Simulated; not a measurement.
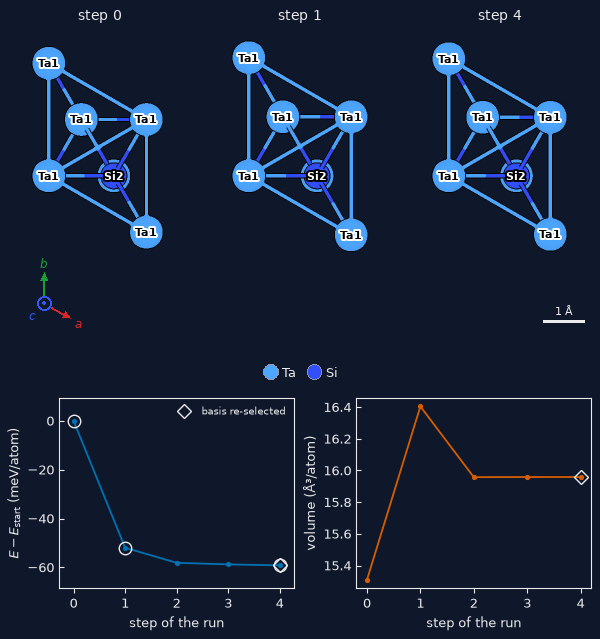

Frames of a relaxation of a crystal of TaSi (built on the CuPt (L1_1)_166 type) (coarse preliminary run), marked on the history of the run. A ball-and-stick model of the conventional cell (3 times the calculation's cell), seen along the c axis. Lengths and directions refer to the drawn axes.

Case: CuPt (L1_1) type (R-3m, No. 166).

These are results of DFT PBE, scalar-relativistic, plane waves, PAW, not measurements. Settings: plane-wave cutoff 420 eV; k-point mesh 6 × 6 × 6; occupations gaussian; smearing width 0.1 eV; no spin polarisation; cell and atoms relaxed; force threshold 0.04 eV/Å; at most 70 steps.

**What happens along the run?**

The energy falls by 59.2 meV per atom in 3 accepted moves (4 points after the start). All forces vanish by symmetry, so only the cell relaxes. Pressure: 7.00 GPa at the start and 0.16 GPa at the end. At 1 point the geometry stayed and the basis and grid were re-selected for the new cell (energy shift of 0.4 meV per atom at most each time). The atoms keep their places relative to the cell (all moves are under 0.005 Å). Cell: a = b 2.811 → 2.923 Å (+4.0 %), c 13.428 → 12.941 Å (−3.6 %). Volume +4.2 %. Near-neighbour distances that change, for instance: Ta1–Ta1 2.811 → 2.923 Å, Ta1–Si2 2.764 → 2.739 Å. Bond angles that change, for instance: Ta1–Si2–Ta1 61.1° → 64.5°, Ta1–Si2–Ta1 118.9° → 115.5°. The space group stays R-3m (No. 166). The run took 2.8 s on 1 thread of Intel(R) Xeon(R) 6975P-C (Granite Rapids), on a shared host, peak memory 0.36 GiB. Energy changes below include the shifts from bases selected anew. From step 0 to 1: volume +7.1 %, energy −52.0 meV per atom. From step 1 to 4: volume −2.7 %, energy −7.2 meV per atom.
